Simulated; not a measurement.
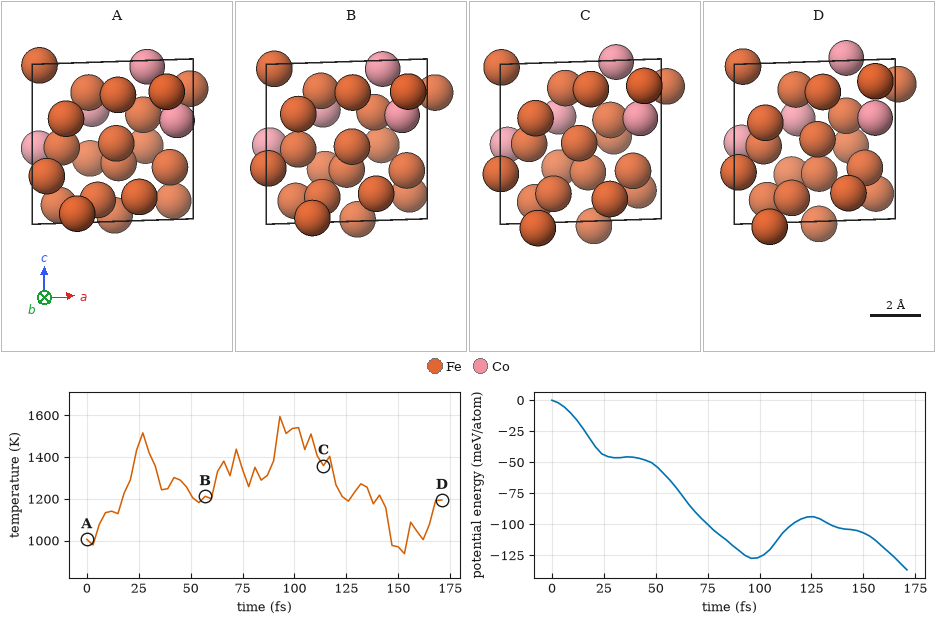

Molecular dynamics of an amorphous cell of composition Fe₅Co (24 atoms in the cell), 171 fs long. It starts from the last geometry of an earlier run, with fresh velocities. Frames (A at 0 fs, B at 57 fs, C at 114 fs, D at 171 fs) and the history of the run. Style: spheres-only. Shown: the simulation cell, along the b axis.

These are results of DFT PBE, scalar-relativistic, plane waves, PAW, not measurements. Run with plane-wave cutoff 420 eV; k-point mesh 1 × 1 × 1; Fermi-Dirac smearing 0.0905 eV; set temperature 1050 K; time step 3 fs.

Input
```yaml
crystal:
  lattice:
    - [6.585049, -0.208125, 0.114848]
    - [-0.208125, 6.463404, -0.078052]
    - [0.114848, -0.078052, 6.518422]
  atoms:
    - { symbol: Fe, position: [0.0917651489, 0.1716645942, 0.2976926012] }
    - { symbol: Fe, position: [0.8758988497, 0.8328312031, 0.11686342] }
    - { symbol: Fe, position: [0.5224235632, 0.3109269997, 0.4883392206] }
    - { symbol: Fe, position: [0.7022830377, 0.9810282463, 0.46772194] }
    - { symbol: Fe, position: [0.3506269329, 0.4858735573, 0.8118899059] }
    - { symbol: Fe, position: [0.5120700072, 0.7839069512, 0.0382526442] }
    - { symbol: Fe, position: [0.2799476991, 0.0004940227, 0.0567368514] }
    - { symbol: Fe, position: [0.4069281818, 0.3319090673, 0.1383725381] }
    - { symbol: Fe, position: [0.6656997165, 0.1406718569, 0.1480529768] }
    - { symbol: Fe, position: [0.8353955977, 0.02566972, 0.8002483564] }
    - { symbol: Fe, position: [0.5366802989, 0.6501253347, 0.3649397059] }
    - { symbol: Fe, position: [0.3601713511, 0.9668501966, 0.3996926726] }
    - { symbol: Fe, position: [0.1667362204, 0.6599005863, 0.1150438715] }
    - { symbol: Fe, position: [0.1841168682, 0.5059523778, 0.4753204942] }
    - { symbol: Fe, position: [0.5327545549, 0.1522827344, 0.7908004977] }
    - { symbol: Fe, position: [0.9806148763, 0.614644314, 0.8149237368] }
    - { symbol: Fe, position: [0.2106063135, 0.1201142862, 0.6528172896] }
    - { symbol: Fe, position: [0.6905618191, 0.6505558119, 0.6613393317] }
    - { symbol: Fe, position: [0.855350746, 0.5025471614, 0.3272628556] }
    - { symbol: Fe, position: [0.0459990439, 0.3015634467, 0.9921962882] }
    - { symbol: Co, position: [0.3717326679, 0.8381754048, 0.7077763272] }
    - { symbol: Co, position: [0.899473655, 0.3354997454, 0.6190018638] }
    - { symbol: Co, position: [0.0411097513, 0.8063244629, 0.4736528423] }
    - { symbol: Co, position: [0.7138374536, 0.4415020638, 0.9611461563] }
  symmetry: { detect: false }
basis:
  ecutwfc: 420
  xc_grid: 1
kpoints:
  mp_grid: { grid: [1, 1, 1], shift: [0.25, 0.25, 0.25] }
hamiltonian:
  xc: pbe
scf:
  occupations: { method: fermi_dirac, width: 0.0905 }
  lower_state_search: "off"
  convergence: { dr2_threshold: 1.0e-05 }
output:
  forces: true
  stress: true
md:
  timestep: 3.0
  n_steps: 57
  ensemble: nvt_langevin
  friction: 0.015
  temperature: 1050.0
  initial_velocities: maxwell_boltzmann
  seed: 20718
```

Command:
```bash
dft run input.yaml --threads 2 --pin off --max-ram 5120MiB --backend cpu --events-out ev --progress --plain --runs-dir out
```

What happens in this trajectory?

Answer. The mean temperature in the second half is 1257 K (standard deviation 183 K). The potential energy in the second half lies on average 112 meV per atom below the first frame. The mean pressure there is −15.6 GPa. Root-mean-square distances from the starting positions over the second half, with the common drift of all atoms taken out: Fe 0.41 Å, Co 0.33 Å. Against the typical shortest distance between atoms in the first frame, about 2.2 Å these are large excursions, but over 171 fs one can't yet tell strong vibration from the start of diffusion.

Limits of the set-up: the k-point mesh may be coarse for a cell with partly filled bands; the periodic images lie only 6.5 Å apart, so the values are limited by the cell's size; an element that often carries a moment was run without spin polarisation.

The run took 7.5 min on 2 threads of Intel(R) Xeon(R) Processor @ 2.50GHz (Skylake/Cascade Lake) (shared host), peak memory 0.73 GiB.
